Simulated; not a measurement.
This input was run:

```
crystal:
  lattice:
    - [3.76101188, 0.0, 0.0]
    - [0.0, 3.76101188, 0.0]
    - [0.0, 0.0, 7.59451599]
  atoms:
    - { symbol: Mo, position: [0.0, 0.0, 0.018], spin: -2.55 }
    - { symbol: Mo, position: [0.5, 0.5, 0.482], spin: -2.55 }
    - { symbol: S, position: [0.0, 0.0, 0.385], spin: 0.19 }
    - { symbol: S, position: [0.5, 0.5, 0.115], spin: 0.19 }
    - { symbol: S, position: [0.5, 0.0, 0.75] }
    - { symbol: S, position: [0.0, 0.5, 0.75] }
kpoints:
  mp_grid: { grid: [5, 5, 3], shift: [0, 0, 0] }
magnetization:
  spin_polarized: true
scf:
  occupations: { method: cold, width: 0.0411 }
hamiltonian:
  pseudopotentials: { kind: paw }
  xc: hse06
basis:
  ecutwfc: 420
  fft_grid_basis: typed
output:
  forces: true
  stress: true
  eigenvalues: true
  bader: true
  populations: true
  elf: true
  write_potential: true
  volumetric_format: npy
  dos:
    e_range: [-12, 8]
    de: 0.05
    projected: { site_lists: { Mo: [Mo], S: [S] } }
```

What does the calculation give for the electronic structure?

It is a metal. The density of states at the Fermi level is about 1.7 per eV and cell (mean within 0.25 eV), or 0.28 per atom. By projected weight, the states within 0.3 eV of the Fermi level are S 3p (50 %) and Mo 4d (45 %). At the Fermi level spin up gives about 0.5 and spin down about 1.2 states per eV, a polarisation (up − down)/(up + down) of about −0.4. The two spin channels differ: the cell has a net moment of 5.7 μB, with spin down in the majority.

The structure was built from a prototype or by substitution, so it need not be a known phase. The atoms aren't at rest in this cell (largest force 0.7 eV/Å), so the relaxed material can differ. The cell is at −9 GPa in this functional.

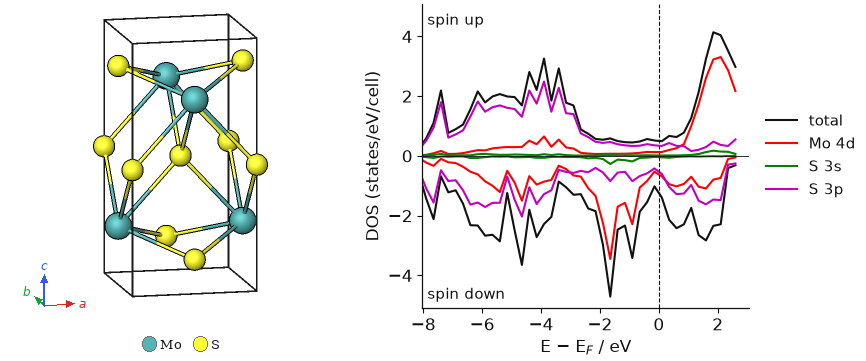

Density of states, beside the structure. Energies are counted from the Fermi level. The partial curves are projected on Löwdin-orthogonalised atomic shells. Spin-down states are drawn negative.

Cost: the run behind this (6 atoms in its input) took 1.9 min on 2 threads (processor not recorded). The program was a development build.
